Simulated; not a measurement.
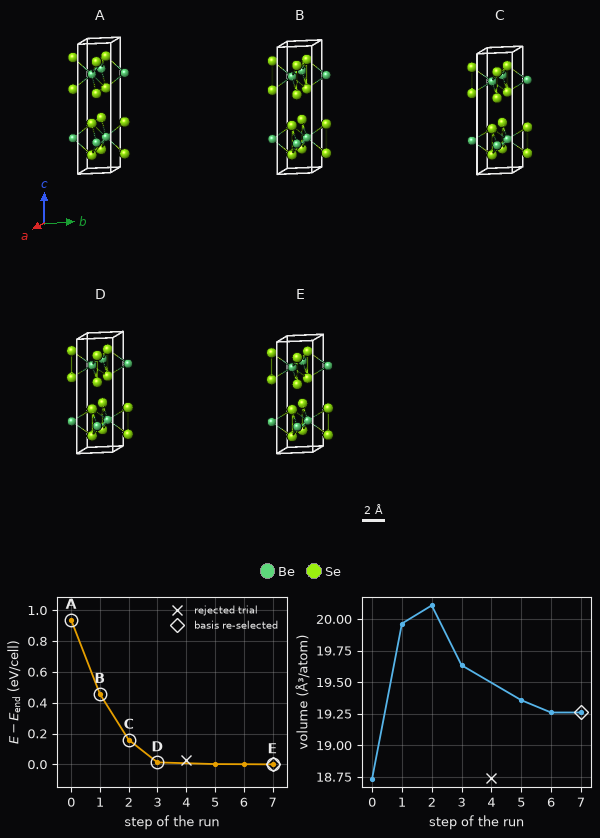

Frames of a relaxation of crystalline BeSe₂ (built on the 2H molybdenite_194 type), marked on the history of the run. Style: ball-and-stick. Shown: the cell of the calculation, slightly off an axis.

Case: 2H molybdenite type (P6_3/mmc, No. 194).

These are results of an electronic-structure code, DFT PBE, scalar-relativistic, plane waves, PAW, not measurements.

The input:
```yaml
crystal:
  lattice:
    - [3.2195195367, 0.0, 0.0]
    - [-1.6097597684, 2.7881857068, 0.0]
    - [0.0, 0.0, 12.5226107713]
  atoms:
    - { symbol: Be, position: [0.3333333333, 0.6666666667, 0.25] }
    - { symbol: Be, position: [0.6666666667, 0.3333333333, 0.75] }
    - { symbol: Se, position: [0.3333333333, 0.6666666667, 0.6275] }
    - { symbol: Se, position: [0.6666666667, 0.3333333333, 0.1275] }
    - { symbol: Se, position: [0.3333333333, 0.6666666667, 0.8725] }
    - { symbol: Se, position: [0.6666666667, 0.3333333333, 0.3725] }
basis:
  ecutwfc: 420
kpoints:
  mp_grid: { grid: [12, 12, 4] }
hamiltonian:
  xc: pbe
scf:
  occupations: { method: gaussian, width: 0.1 }
output:
  forces: true
  stress: true
  eigenvalues: true
relax:
  adjacent_minimum: "off"
  f_tol: 0.01
  max_steps: 80
  cell: { stress_tol: 0.05 }
```

Run as
```bash
dft run input.yaml --threads 1 --pin off --max-ram 2560MiB --backend cpu --events-out ev --progress --plain --runs-dir out
```

**What happens along the run?**

After 5 accepted moves (7 points after the start) the energy has fallen by 0.938 eV per cell of the calculation. The largest force component goes from 0.29 to 0.0028 eV/Å. Pressure: 0.02 GPa at the start and −0.02 GPa at the end. The line search rejected the trial step at point 4 of the run, counted from 0. At 1 point the geometry stayed and the basis and grid were re-selected for the new cell (energy shift of 1.1 meV per cell of the calculation at most each time). The largest moves relative to the cell, 0.023 Å, are those of Se3, Se4, Se5 and Se6. Se5 goes along −c. Be stays in place. The drawn cell changes as follows: a = b 3.220 → 3.521 Å (+9.4 %), c 12.523 → 10.766 Å (−14.0 %); the volume changes by +2.8 %. Near-neighbour distances that change, for instance: Se3–Se5 3.068 → 2.592 Å, Se3–Se3 3.220 → 3.521 Å. Bond angles that change, for instance: Se3–Be2–Se5 79.1° → 65.0°, Se3–Be2–Se3 83.8° → 93.8°, Be2–Se5–Be2 83.8° → 93.8°. The space group stays P6_3/mmc (No. 194). Energy changes below include the shifts from bases selected anew. From step 0 to 1: Se atoms move most (0.09 Å), volume +6.6 %, energy −0.481 eV per cell of the calculation. From step 1 to 2: Se atoms move most (0.08 Å), volume +0.7 %, energy −0.297 eV per cell of the calculation. From step 2 to 3: Se atoms move most (0.10 Å), volume −2.4 %, energy −0.147 eV per cell of the calculation. From step 3 to 7: Se atoms move most (0.03 Å), volume −1.9 %, energy −12.7 meV per cell of the calculation.

| step | E − E(0), meV/atom | largest force component, eV/Å | pressure, GPa | volume, Å³/atom | note |
| --- | --- | --- | --- | --- | --- |
| 0 | 0.00 | 0.2857 | 0.02 | 18.735 |  |
| 1 | -80.20 | 0.7048 | -0.91 | 19.965 |  |
| 2 | -129.74 | 0.6402 | 3.00 | 20.109 |  |
| 3 | -154.16 | 0.0603 | 0.03 | 19.635 |  |
| 4 | -151.86 | 0.1449 | 1.12 | 18.740 | rejected |
| 5 | -155.98 | 0.0083 | -0.10 | 19.358 |  |
| 6 | -156.10 | 0.0029 | -0.04 | 19.260 |  |
| 7 | -156.28 | 0.0028 | -0.02 | 19.260 | same geometry, new basis |

The PBE cell relaxation behind this (6 atoms in its input) took 1.7 min of wall time on one thread of Arm Neoverse V2, with a peak memory of 0.49 GiB. The host was shared, and the program was a development build.
